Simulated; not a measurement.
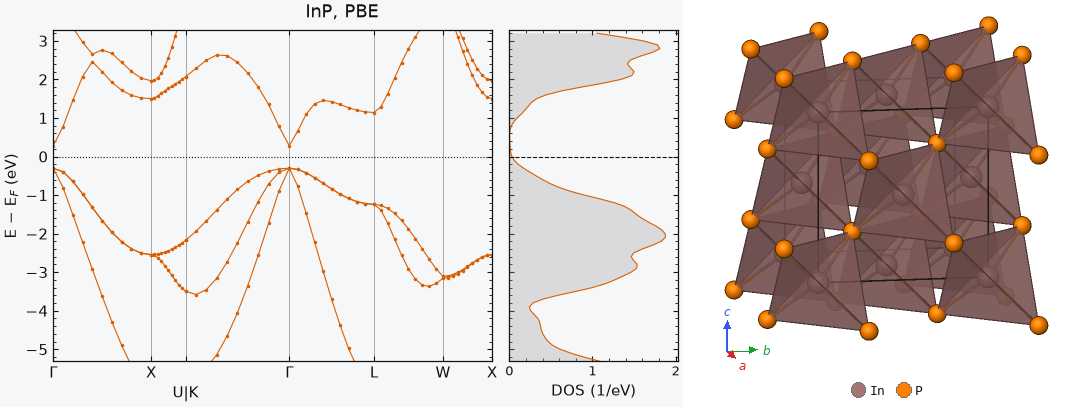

Band structure and density of states, beside the structure. Energies are counted from the Fermi level. The DOS curve is built from the levels of the k mesh with Gaussians 0.55 eV wide, which also blur the band edges; ripples of that width can come from the mesh.

System: zincblende InP, space group F-43m, 2 atoms in the primitive cell, relaxed with r2SCAN.

```cif
data_structure
_symmetry_space_group_name_H-M 'F-43m'
_symmetry_Int_Tables_number 216
_cell_length_a 5.9076
_cell_length_b 5.9076
_cell_length_c 5.9076
_cell_angle_alpha 90.000
_cell_angle_beta 90.000
_cell_angle_gamma 90.000
_cell_volume 206.17
loop_
_atom_site_label
_atom_site_type_symbol
_atom_site_symmetry_multiplicity
_atom_site_Wyckoff_symbol
_atom_site_fract_x
_atom_site_fract_y
_atom_site_fract_z
_atom_site_occupancy
In1 In 4 a 0.00000 0.00000 0.00000 1
P1 P 4 d 0.25000 0.25000 0.75000 1
```

PBE, built-in PAW set, no spin polarisation, no spin-orbit coupling, 8×8×8 k mesh, 420 eV cutoff, Fermi-Dirac smearing of 0.02 eV.

Q: What does the band structure say about the gap?

A: The material is gapped. The gap along this path is 0.59 eV and direct: both edges lie at Γ.

Q: Where is the tallest peak of the filled states in the window?

A: Within the window shown, the tallest peak of the filled states lies 1.8 eV under the valence-band top, at about 1.9 states per eV and cell.

Spin-orbit coupling is left out, which matters for In. LDA, GGA and most meta-GGA functionals understate gaps.

Run time: the PBE band structure behind this (2 atoms in its input) took 1.3 s of wall time on 4 threads of Arm Neoverse V1. The command was `dft run input.yaml --threads 4 --pin off --max-ram 7372MiB --backend cpu --events-out ev --progress --plain --runs-dir out`. The host was shared, so the time is rough. The program was a development build.
